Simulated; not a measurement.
System: zincblende LuBi, space group F-43m (No. 216), 2 atoms in the primitive cell; at the first point, cubic a = 6.790 Å, relaxed at zero pressure beforehand. The cell is squeezed uniformly and kept in this structure, whether or not it stays the stable one. Method: LDA, all-electron LAPW, no spin polarisation, no spin-orbit coupling, 12×12×12 k mesh, Fermi-Dirac smearing of 0.08 eV.

How will the gap change from 0 GPa to 156 GPa?

The gap falls from 1.37 eV at 0 GPa to 0.56 eV at 34 GPa and closes on the mesh between 34 GPa and 96 GPa.

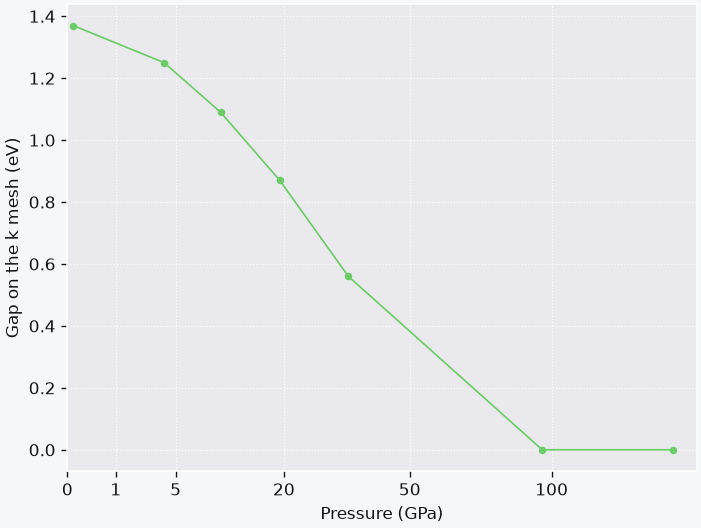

Smallest gap on the k mesh (the pressure axis goes as the square root).

| pressure | gap (eV) | V/V0 |
| --- | --- | --- |
| 0 GPa | 1.37 | 1.00 |
| 4 GPa | 1.25 | 0.92 |
| 10 GPa | 1.09 | 0.84 |
| 19 GPa | 0.87 | 0.76 |
| 34 GPa | 0.56 | 0.68 |
| 96 GPa | none | 0.52 |
| 156 GPa | none | 0.45 |

Semilocal functionals put the filled 4f levels of Lu too high. The cell was built from a prototype, and whether it is the stable form of this composition wasn't checked. Spin-orbit coupling is left out, which matters for Bi and Lu.

Run times: 7 timed runs behind this (inputs of 2 atoms) took 1.9 to 3.8 min of wall time each (median 2.3 min), on one thread of Arm Neoverse V1. Launch command: `dft run input.yaml --threads 1 --pin off --max-ram 2048MiB --backend cpu --events-out ev --progress --plain --runs-dir out`. The hosts were shared, so the times are rough. The program was a development build.
